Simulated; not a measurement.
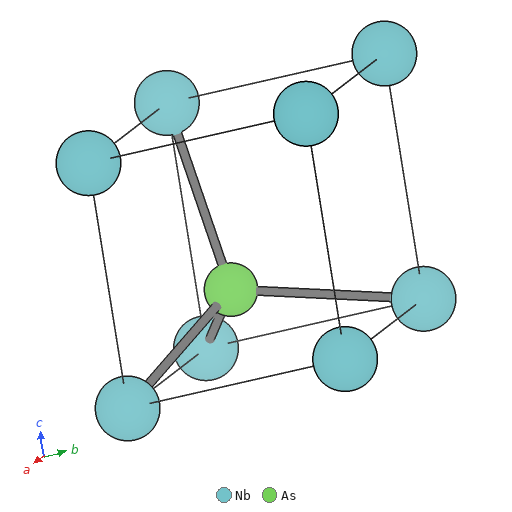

System: NbAs, space group F-43m (No. 216) (cell built by us, not taken from a database). The picture shows the cell.

The given structure:
```xyz
2
Lattice="0.0000 2.9260 2.9260 2.9260 0.0000 2.9260 2.9260 2.9260 0.0000" Properties=species:S:1:pos:R:3 pbc="T T T"
Nb    0.0000    0.0000    0.0000
As    1.4630    1.4630    1.4630
```

How it was computed, with an electronic-structure code: several magnetic starts of one crystal ranked at fixed atoms, signs over the magnetic atoms (u up, d down), a propagation vector with a half doubling the cell with reversed moments; plane-wave DFT of a periodic cell. Level: r2SCAN.

- cell charge: 0 e
- exact exchange fraction: 0
- dispersion correction: none
- potentials: PAW default
- wave cutoff: 500 eV
- k mesh: 12x12x12
- k shift: none
- occupation rule: Gaussian
- occupation width: 0.1 eV

The k mesh is that of the cell as given; doubled cells use half as many points along the doubled vectors; key: 1 = non-magnetic; 2 = ferromagnetic; 3 = parallel large; 4 = antiferromagnetic doubled q=(0 0 1/2); 5 = antiferromagnetic doubled q=(0 1/2 1/2); 6 = parallel small.

Describe the result: the energy above the lowest of each magnetic start.

Among these starts the lowest are no. 2, no. 3, no. 6 and no. 4, which are equal within what the calculation resolves; the next, no. 5, is 26.3 meV/atom higher. In rising order: no. 2 (0.0), no. 3 (0.0), no. 6 (0.0), no. 4 (0.5), no. 5 (26.3), no. 1 (42.2), in meV/atom. The largest site moment, in μB, is 0.000 for no. 1, 0.978 for no. 2, 0.978 for no. 3, 0.669 for no. 4, 0.604 for no. 5 and 0.978 for no. 6. The final order is non-magnetic for no. 1, ferromagnetic for no. 2, ferromagnetic for no. 3, antiferromagnetic for no. 4, antiferromagnetic for no. 5 and ferromagnetic for no. 6.

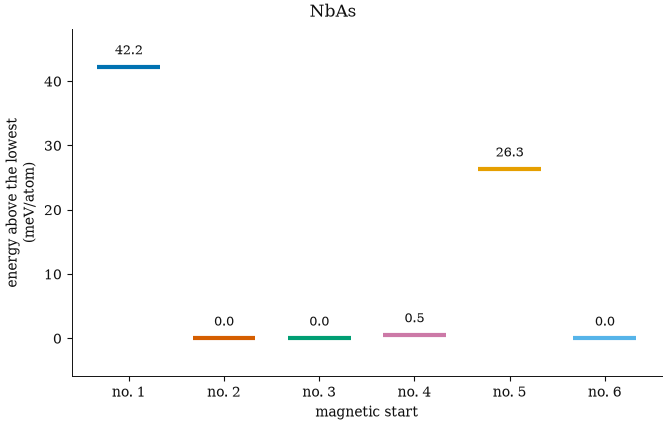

Note: not tested for a lower state; the state may not be the lowest.

Cost: 6 timed runs behind this (r2SCAN single point; inputs of 2 to 4 atoms) took 14 s to 3.8 min of wall time each (median 63 s), on one thread of Intel Xeon Platinum 8375C (Ice Lake). Launch command: `dft run input.yaml --threads 1 --pin off --max-ram 2560MiB --backend cpu --events-out ev --progress --plain --runs-dir out`. The hosts were shared, and the program was a development build.
